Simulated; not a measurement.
# Geometry relaxation, with input and output: C (part 1 of 2)

C (Fdd2, 6 atoms in the cell), computed with DFT PBE, scalar-relativistic, plane waves, PAW, no spin polarisation.

The structure was made by a generator, so it may or may not be a known phase.

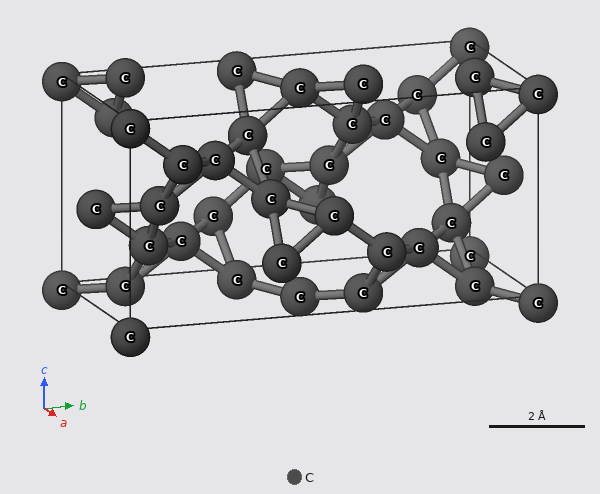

Figure 1. The starting structure (ball-and-stick view of the cell 4 times as large as that of the calculation, set on its symmetry axes, seen slightly off an axis). Near neighbours in the crystal (not all of them lie inside the picture): C has 4 C at 1.47 to 1.58 Å.

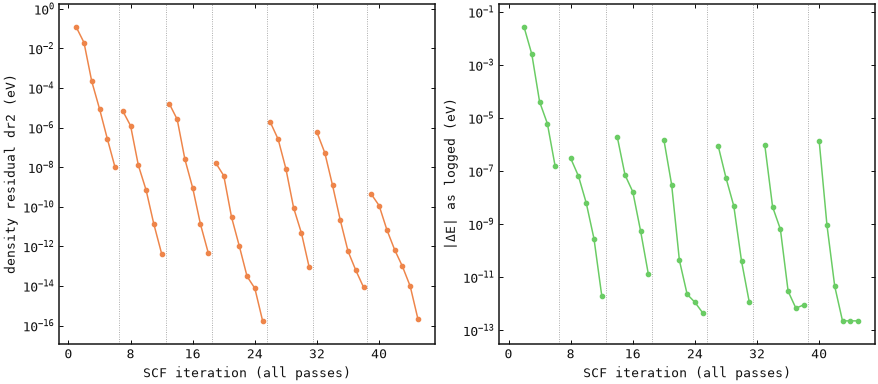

Figure 2. Convergence of the self-consistent field: density residual dr2 and size of the energy change against the SCF iteration. The dotted lines part the SCF passes of the relaxation: geometry steps, rejected trials and re-solves on a re-selected basis. The 7 passes take 6 to 7 iterations each, 45 in all.

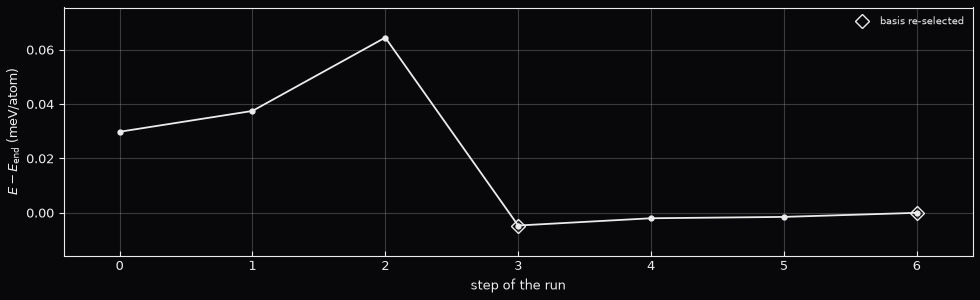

Figure 3. Progress of the relaxation, step by step (the first geometry is step 0 here and step 1 in the log). The energy falls by next to nothing (0.0 meV per atom) in 4 geometry steps. Largest force component: 0.026 eV/Å at the start, 0.0013 eV/Å at the end. The pressure goes from 0.14 to 0.00 GPa. 1 further SCF at an unchanged geometry re-selected the plane-wave basis for the new cell. The atoms keep their places relative to the cell (all moves are under 0.005 Å). Cell: a 4.379 → 4.378 Å (0.0 %), b 9.099 → 9.098 Å (0.0 %), c 4.526 → 4.537 Å (+0.2 %). Volume +0.2 %. The space group stays Fdd2 (No. 43). The energy change given includes the shifts at the re-selections in mid-walk, which come without any move. A last SCF at the same geometry on a re-selected plane-wave basis shifts the energy by +0.0 meV per atom.

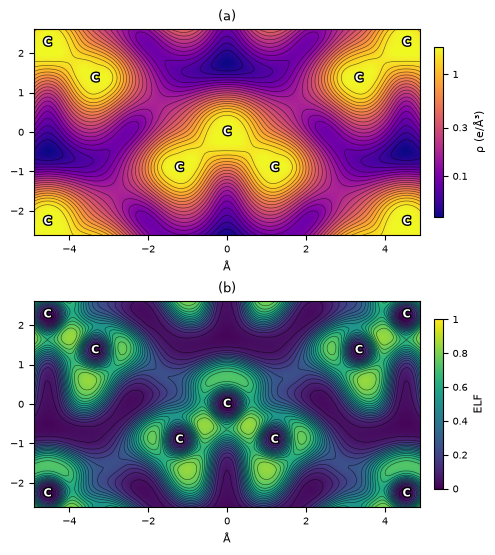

Figure 4. (a) valence pseudo-density; (b) ELF on the (100) plane of the conventional cell. Atoms in the plane: C. Away from the nuclei the density in this plane falls to 0.04 e/Å³ at its lowest. The plotted fields are those of the smooth pseudo-waves, so they aren't physical inside the PAW spheres.

The input that produced these results follows, with the program's output.

### Input
```yaml
crystal:
  lattice:
    - [0.0, 4.5493576006, 2.263140373]
    - [2.1895767668, 0.0, 2.263140373]
    - [2.1895767668, 4.5493576006, 0.0]
  atoms:
    - { symbol: C, position: [0.214254706, 0.214254706, 0.285745294] }
    - { symbol: C, position: [0.964254706, 0.964254706, 0.035745294] }
    - { symbol: C, position: [0.9204356533, 0.6071706707, 0.3447535337] }
    - { symbol: C, position: [0.6071706707, 0.9204356533, 0.1276401423] }
    - { symbol: C, position: [0.1223598577, 0.9052464663, 0.6428293293] }
    - { symbol: C, position: [0.9052464663, 0.1223598577, 0.3295643467] }
basis:
  ecutwfc: 420
kpoints:
  mp_grid: { grid: [10, 10, 10] }
hamiltonian:
  xc: pbe
scf:
  occupations: { method: gaussian, width: 0.02 }
output:
  forces: true
  stress: true
  eigenvalues: true
  write_density: true
  write_potential: true
  elf: true
  volumetric_format: npy
relax:
  adjacent_minimum: "off"
  f_tol: 0.01
  max_steps: 80
  cell: { stress_tol: 0.05 }
```

Run as:
```bash
dft run input.yaml --threads 1 --pin off --max-ram 2560MiB --backend cpu --events-out ev --progress --plain --runs-dir out
```

### The program's output
```
Engine: dft, aarch64-unknown-linux-gnu
Pseudopotentials: kind: paw
Pseudopotential: C, paw, valence charge 4, recommended cutoff 420 eV (normal), C.paw
Functional definition: PBE
  parameter kappa = 0.804
  parameter beta = 0.06672455060314922
  exchange = pbe_x(kappa = kappa, mu = beta*pi^2/3)
  correlation = pbe_c(beta = beta)
Crystal: 6 atoms, lattice volume = 45.087 Å³
Basis set: ecut = 420 eV, 899 PW (Γ), exchange–correlation on 72×48×72 points (8 copies of the dense FFT grid, shifted against one another)
Bands: 18, of which v1, the nominal top of the filled ones, is band 12 counted from 1 (11 counted from 0)
Symmetry: 4 space group operations
Space group: Fdd2 (ITA 43), of the structure as read, at distance tolerance 3.6e-5 Å
k-points: 171 of 1000 (time reversal used)
Non-local potential: C, projectors of the file, l = 0: 2, l = 1: 2, l = 2: 1
PAW form: soft (Blöchl's): semilocal exchange-correlation on the pseudo side does not see the compensation charge
PAW one-centre angular grid: C, 110 points (default); XC on 64 Gauss nodes
Initial density: superposition of atomic densities (neutral atoms: chi_scale 0, normalization atom), corrected by the library's trained network
Initial wavefunctions: pseudopotential atomic-orbital guess
Functional: x = pbe(κ = 0.804, μ = 0.2195149727645171), c = pbe(β = 0.06672455060314922)
SCF iter   1: F=—  HF=-1495.415626 eV  |F-HF|=—  |Δ(HF+E_count)|=         —  Δρ=2.34e-2  dr2=1.21e-1  ethr=1.77e-3  ⟨swp⟩=7.1  Hψ=16449  notcnv=0
preconditioner: auto → none  [insulator: Δε(μ)=1.272 eV  Ē_g=14.522 eV  σ=0.020 eV  W_gap=1.00  n_scr=10 (ndim 8)  ℏωp=27.1 eV  f_vac=0.000  D(μ)=0.00/eV (n_scr^D=0)  ε∞_Penn≈4.5]
SCF iter   2: F=—  HF=-1495.388539 eV  |F-HF|=—  |Δ(HF+E_count)|=   2.71e-2  Δρ=1.02e-2  dr2=2.00e-2  ethr=5.02e-4  ⟨swp⟩=2.0  Hψ=5226  notcnv=0  defer=244
SCF iter   3: F=—  HF=-1495.385993 eV  |F-HF|=—  |Δ(HF+E_count)|=   2.55e-3  Δρ=1.08e-3  dr2=2.19e-4  ethr=8.34e-5  ⟨swp⟩=3.0  Hψ=5668  notcnv=0  defer=244
SCF iter   4: F=—  HF=-1495.386035 eV  |F-HF|=—  |Δ(HF+E_count)|=   4.12e-5  Δρ=2.04e-4  dr2=8.99e-6  ethr=9.11e-7  ⟨swp⟩=2.2  Hψ=4376  notcnv=0  defer=244
SCF iter   5: F=—  HF=-1495.386041 eV  |F-HF|=—  |Δ(HF+E_count)|=   6.24e-6  Δρ=3.19e-5  dr2=2.79e-7  ethr=3.75e-8  ⟨swp⟩=2.5  Hψ=5114  notcnv=0  defer=244
SCF iter   6: F=-1495.386041 eV  HF=-1495.386041 eV  |F-HF|=4.71e-9  |Δ(HF+E_count)|=   1.55e-7  Δρ=5.02e-6  dr2=9.97e-9  ethr=4.17e-10  ⟨swp⟩=13.5  Hψ=22511  notcnv=0
SCF 1 converged in 6 iterations: F = -1495.386041 eV  dr2 = 9.97e-9
  greatest PAW one-centre occupation: 0.643 electrons in one spin orbital (limit 2), on the C atom at site 1 (counted from 0), in its partial waves of l = 0
relax step   1: F+E_penalty+E_count = -1495.38604103 eV  Δ(F+E_penalty+E_count) = +0.000e0 eV  max|allowed force component| = 2.577e-2 eV/Å  Δτ_max = 0.0000 Å  P = +0.141 GPa  Ω = 45.087 Å³  (6 SCF iters, dr2 threshold 1.00e-7 eV, accepted)
Crystal: 6 atoms, lattice volume = 45.122 Å³
Initial density: handed on by an earlier stage of this run
Initial wavefunctions: those handed on with the density
iter 1 solved again at ethr=3.15e-8 eV; its pass at ethr=3.10e-3 eV (dr2=7.55e-6 eV) is discarded
SCF iter   1: F=—  HF=-1495.385995 eV  |F-HF|=—  |Δ(HF+E_count)|=         —  Δρ=1.64e-4  dr2=6.89e-6  ethr=3.15e-8  ⟨swp⟩=3.4  Hψ=23023  notcnv=0
preconditioner: auto → none  [insulator: Δε(μ)=1.250 eV  Ē_g=14.535 eV  σ=0.020 eV  W_gap=1.00  n_scr=10 (ndim 8)  ℏωp=27.1 eV  f_vac=0.000  D(μ)=0.00/eV (n_scr^D=0)  ε∞_Penn≈4.5]
SCF iter   2: F=—  HF=-1495.385995 eV  |F-HF|=—  |Δ(HF+E_count)|=   3.07e-7  Δρ=7.43e-5  dr2=1.25e-6  ethr=2.87e-8  ⟨swp⟩=1.1  Hψ=3239  notcnv=0
iter 3 did not close the SCF: its close was put off for the readings that it lacked (scf_convergence_deferred on its scf_iter line)
SCF iter   3: F=-1495.385995 eV  HF=-1495.385995 eV  |F-HF|=4.97e-9  |Δ(HF+E_count)|=   6.57e-8  Δρ=8.73e-6  dr2=1.26e-8  ethr=5.21e-9  ⟨swp⟩=2.4  Hψ=5077  notcnv=0
iter 4 did not close the SCF: its close was put off for the readings that it lacked (scf_convergence_deferred on its scf_iter line)
SCF iter   4: F=-1495.385995 eV  HF=-1495.385995 eV  |F-HF|=1.00e-10  |Δ(HF+E_count)|=   6.41e-9  Δρ=1.63e-6  dr2=7.00e-10  ethr=5.26e-11  ⟨swp⟩=2.0  Hψ=4605  notcnv=0
iter 5 did not close the SCF: its close was put off for the readings that it lacked (scf_convergence_deferred on its scf_iter line)
SCF iter   5: F=-1495.385995 eV  HF=-1495.385995 eV  |F-HF|=4.55e-13  |Δ(HF+E_count)|=  2.87e-10  Δρ=2.03e-7  dr2=1.32e-11  ethr=2.92e-12  ⟨swp⟩=2.5  Hψ=5069  notcnv=0
SCF iter   6: F=-1495.385995 eV  HF=-1495.385995 eV  |F-HF|=0.00e0  |Δ(HF+E_count)|=  2.05e-12  Δρ=4.48e-8  dr2=4.28e-13  ethr=1.00e-12  ⟨swp⟩=5.0  Hψ=13753  notcnv=0
SCF 2 converged in 6 iterations: F = -1495.385995 eV  dr2 = 4.28e-13
relax step   2: F+E_penalty+E_count = -1495.38599491 eV  Δ(F+E_penalty+E_count) = +4.612e-5 eV  max|allowed force component| = 2.186e-2 eV/Å  Δτ_max = 0.0006 Å  P = +0.071 GPa  Ω = 45.122 Å³  energy of the carried Pulay correction = -1.507e-4 eV  (6 SCF iters, dr2 threshold 2.71e-7 eV, accepted)
Crystal: 6 atoms, lattice volume = 45.174 Å³
iter 1 solved again at ethr=7.08e-8 eV; its pass at ethr=3.10e-3 eV (dr2=1.70e-5 eV) is discarded
SCF iter   1: F=—  HF=-1495.385835 eV  |F-HF|=—  |Δ(HF+E_count)|=         —  Δρ=2.49e-4  dr2=1.58e-5  ethr=7.08e-8  ⟨swp⟩=3.1  Hψ=23354  notcnv=0
preconditioner: auto → none  [insulator: Δε(μ)=1.246 eV  Ē_g=14.531 eV  σ=0.020 eV  W_gap=1.00  n_scr=10 (ndim 8)  ℏωp=27.1 eV  f_vac=0.000  D(μ)=0.00/eV (n_scr^D=0)  ε∞_Penn≈4.5]
SCF iter   2: F=—  HF=-1495.385833 eV  |F-HF|=—  |Δ(HF+E_count)|=   1.96e-6  Δρ=1.08e-4  dr2=2.63e-6  ethr=6.57e-8  ⟨swp⟩=1.9  Hψ=4232  notcnv=0
iter 3 did not close the SCF: its close was put off for the readings that it lacked (scf_convergence_deferred on its scf_iter line)
SCF iter   3: F=-1495.385833 eV  HF=-1495.385833 eV  |F-HF|=1.66e-8  |Δ(HF+E_count)|=   7.17e-8  Δρ=1.28e-5  dr2=2.47e-8  ethr=1.10e-8  ⟨swp⟩=2.0  Hψ=5135  notcnv=0
iter 4 did not close the SCF: its close was put off for the readings that it lacked (scf_convergence_deferred on its scf_iter line)
SCF iter   4: F=-1495.385833 eV  HF=-1495.385833 eV  |F-HF|=3.62e-10  |Δ(HF+E_count)|=   1.67e-8  Δρ=1.97e-6  dr2=8.96e-10  ethr=1.03e-10  ⟨swp⟩=2.4  Hψ=4588  notcnv=0
iter 5 did not close the SCF: its close was put off for the readings that it lacked (scf_convergence_deferred on its scf_iter line)
SCF iter   5: F=-1495.385833 eV  HF=-1495.385833 eV  |F-HF|=1.09e-11  |Δ(HF+E_count)|=  5.63e-10  Δρ=2.49e-7  dr2=1.32e-11  ethr=3.73e-12  ⟨swp⟩=2.2  Hψ=5012  notcnv=0
SCF iter   6: F=-1495.385833 eV  HF=-1495.385833 eV  |F-HF|=4.55e-13  |Δ(HF+E_count)|=  1.32e-11  Δρ=4.63e-8  dr2=4.75e-13  ethr=1.00e-12  ⟨swp⟩=4.9  Hψ=13480  notcnv=0
SCF 3 converged in 6 iterations: F = -1495.385833 eV  dr2 = 4.75e-13
relax step   3: F+E_penalty+E_count = -1495.38583286 eV  Δ(F+E_penalty+E_count) = +1.621e-4 eV  max|allowed force component| = 1.021e-3 eV/Å  Δτ_max = 0.0010 Å  P = +0.001 GPa  Ω = 45.174 Å³  energy of the carried Pulay correction = -3.772e-4 eV  (6 SCF iters, accepted)
Initial wavefunctions: pseudopotential atomic-orbital guess (no wavefunctions were taken with the density)
iter 1 solved again at ethr=3.08e-8 eV; its pass at ethr=3.10e-3 eV (dr2=7.38e-6 eV) is discarded
SCF iter   1: F=—  HF=-1495.386246 eV  |F-HF|=—  |Δ(HF+E_count)|=         —  Δρ=1.66e-5  dr2=1.58e-8  ethr=3.08e-8  ⟨swp⟩=3.0  Hψ=25614  notcnv=0
SCF iter   2: F=—  HF=-1495.386248 eV  |F-HF|=—  |Δ(HF+E_count)|=   1.54e-6  Δρ=8.39e-6  dr2=3.72e-9  ethr=6.60e-11  ⟨swp⟩=2.6  Hψ=5420  notcnv=0
iter 3 did not close the SCF: its close was put off for the readings that it lacked (scf_convergence_deferred on its scf_iter line)
SCF iter   3: F=-1495.386248 eV  HF=-1495.386248 eV  |F-HF|=4.07e-11  |Δ(HF+E_count)|=   3.10e-8  Δρ=4.57e-7  dr2=3.00e-11  ethr=1.55e-11  ⟨swp⟩=2.0  Hψ=5130  notcnv=0
iter 4 did not close the SCF: its close was put off for the readings that it lacked (scf_convergence_deferred on its scf_iter line)
SCF iter   4: F=-1495.386248 eV  HF=-1495.386248 eV  |F-HF|=1.59e-12  |Δ(HF+E_count)|=  4.34e-11  Δρ=9.16e-8  dr2=1.04e-12  ethr=1.00e-12  ⟨swp⟩=1.0  Hψ=3078  notcnv=0
iter 5 did not close the SCF: its close was put off for the readings that it lacked (scf_convergence_deferred on its scf_iter line)
SCF iter   5: F=-1495.386248 eV  HF=-1495.386248 eV  |F-HF|=2.27e-13  |Δ(HF+E_count)|=  2.27e-12  Δρ=1.20e-8  dr2=3.05e-14  ethr=1.00e-12  ⟨swp⟩=1.0  Hψ=3078  notcnv=0
iter 6 did not close the SCF: its close was put off for the readings that it lacked (scf_convergence_deferred on its scf_iter line)
SCF iter   6: F=-1495.386248 eV  HF=-1495.386248 eV  |F-HF|=4.55e-13  |Δ(HF+E_count)|=  1.14e-12  Δρ=5.66e-9  dr2=7.63e-15  ethr=1.00e-12  ⟨swp⟩=1.0  Hψ=3078  notcnv=0
SCF iter   7: F=-1495.386248 eV  HF=-1495.386248 eV  |F-HF|=0.00e0  |Δ(HF+E_count)|=  4.55e-13  Δρ=1.09e-9  dr2=1.74e-16  ethr=1.00e-12  ⟨swp⟩=3.0  Hψ=9910  notcnv=0
SCF 4 converged in 7 iterations: F = -1495.386248 eV  dr2 = 1.74e-16
relax step   4: F+E_penalty+E_count = -1495.38624760 eV  Δ(F+E_penalty+E_count) = -4.147e-4 eV  max|allowed force component| = 1.004e-3 eV/Å  Δτ_max = 0.0000 Å  P = +0.014 GPa  Ω = 45.174 Å³  stress off target by 7.07e-2 GPa  SCF on the basis re-selected at this cell (its energy is not comparable with the rows above)  (7 SCF iters)
basis re-selected at this cell: Δ(F+E_penalty+E_count) = -4.147e-4 eV, ΔP = +0.013 GPa vs the last step (what re-selecting the basis moved, of the pressure what is left beyond the Pulay correction that the steps carried, after the strain that the cell walked since its last selection, with what the two solves' SCF thresholds leave and, on support functions, any second-order correction that the steps lacked; it is no measure of the basis error at this ecutwfc). This SCF's stress stands 7.07e-2 GPa from its target on what of the cell is left free (relax.cell.stress_tol is 5.00e-2 GPa) and its largest allowed force component is 1.00e-3 eV/Å (relax.f_tol is 1.00e-2 eV/Å): not within both, so this SCF does not close the relaxation
Crystal: 6 atoms, lattice volume = 45.177 Å³
iter 1 solved again at ethr=7.62e-9 eV; its pass at ethr=3.10e-3 eV (dr2=1.83e-6 eV) is discarded
```

Cost: the PBE cell relaxation behind this (6 atoms in its input) took 98 s on one thread of Arm Neoverse V2, with a peak memory of 0.44 GiB. The host was shared with other jobs. The program was a development build.
